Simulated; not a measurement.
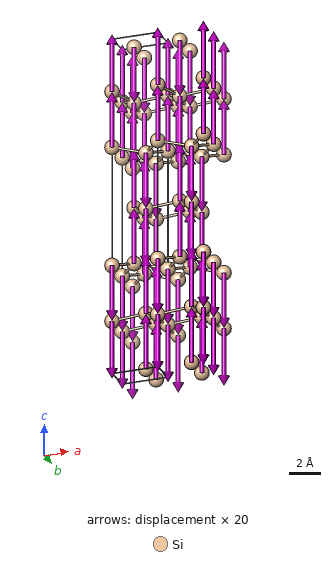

This is a relaxation of a crystal of Si (a generated structure, set up in R-3m) (coarse preliminary run). The starting structure is drawn; purple arrows show the displacements (the part carried along by the change of the cell is left out), magnified 20 times.

A ball-and-stick model of the conventional cell (3 times the calculation's cell), repeated 2 × 2 × 1 with one cell outlined, seen from a free direction. Lengths and directions refer to the drawn axes.

All numbers below come from DFT PBE+D3(BJ), scalar-relativistic, plane waves, PAW. Settings: plane-wave cutoff 420 eV; k-point mesh 6 × 6 × 6; occupations gaussian; smearing width 0.1 eV; no spin polarisation; cell and atoms relaxed; force threshold 0.04 eV/Å; at most 70 steps.

### What did the optimiser do to the structure, and how much energy did it gain?

The largest moves relative to the cell, 0.19 Å, are those of Si atoms. The volume changes by −15.1 %, with a = b 3.870 → 3.872 Å (0.0 %), c 22.080 → 18.733 Å (−15.2 %). Some distances before and after: Si–Si 2.277 → 2.359 Å. Bond angles that change, for instance: Si–Si–Si 116.4° → 110.3°, Si–Si–Si 116.4° → 110.6°. The space group stays R-3m (No. 166). After 8 accepted moves (11 points after the start) the energy has fallen by 158 meV per atom. The largest force component goes from 0.49 to 0.0098 eV/Å. Pressure: −1.97 GPa at the start and 0.01 GPa at the end. The line search rejected the trial steps at points 7, 9 of the run, counted from 0. The SCF was repeated once at an unchanged geometry on a basis and grid sized afresh for the cell, which shifted the energy by 0.1 meV per atom at most. The run took 17 s on 1 thread of Intel(R) Xeon(R) 6975P-C (Granite Rapids), on a shared host, peak memory 0.4 GiB.
